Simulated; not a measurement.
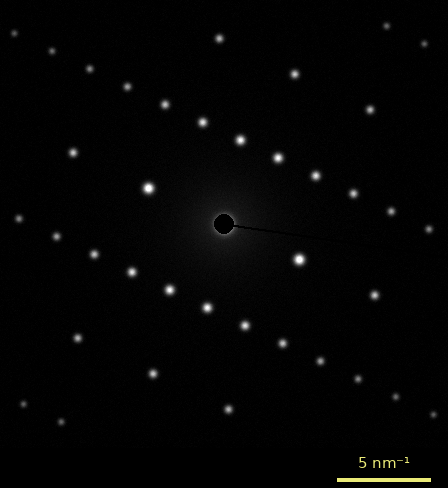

Kinematic zone-axis pattern, calculated for 200 keV electrons with B = 0.8 Å².

It belongs to Bi, space group C2/c (No. 15), a = 3.320 Å, b = 8.868 Å, c = 4.650 Å, β = 109.10°. Structure: the input geometry of an electronic-structure calculation (not necessarily at equilibrium); the starting structure was generated, so it need not be a known form of this composition.

| atom | site | symmetry | x | y | z |
| --- | --- | --- | --- | --- | --- |
| Bi | 4e | 2 | 0.5000 | 0.8746 | 0.7500 |

Question: Which low-index zone axis gives this pattern?

Answer: The spots form a centred rectangular net whose two shortest vectors correspond to d = 4.43 Å and 2.16 Å, 75.9° apart. They index as 0 2 0 (itself too weak to see) and 1 1 1, so the zone axis is [10-1]. The zones [201], [310] give nearly the same net, so geometry alone does not settle it; this pattern was computed for [10-1].

Question: List the strongest reflections.

Answer: Strongest reflections with d > 0.89 Å, one of each family (|F|² from tabulated Gaussian fits of the electron scattering factors, times a small damping for the curvature of the Ewald sphere):

| hkl | d (Å) | I (strongest = 100) |
| --- | --- | --- |
| 0 4 0 | 2.217 | 100 |
| 1 1 1 | 2.164 | 48 |
| 1 3 1 | 1.781 | 32 |
| 2 0 2 | 1.116 | 21 |
| 0 8 0 | 1.108 | 21 |
| 1 5 1 | 1.388 | 19 |

Cost: the run behind this (2 atoms in its input) took 26 s of wall time on 2 threads (processor not recorded). The program was a development build.
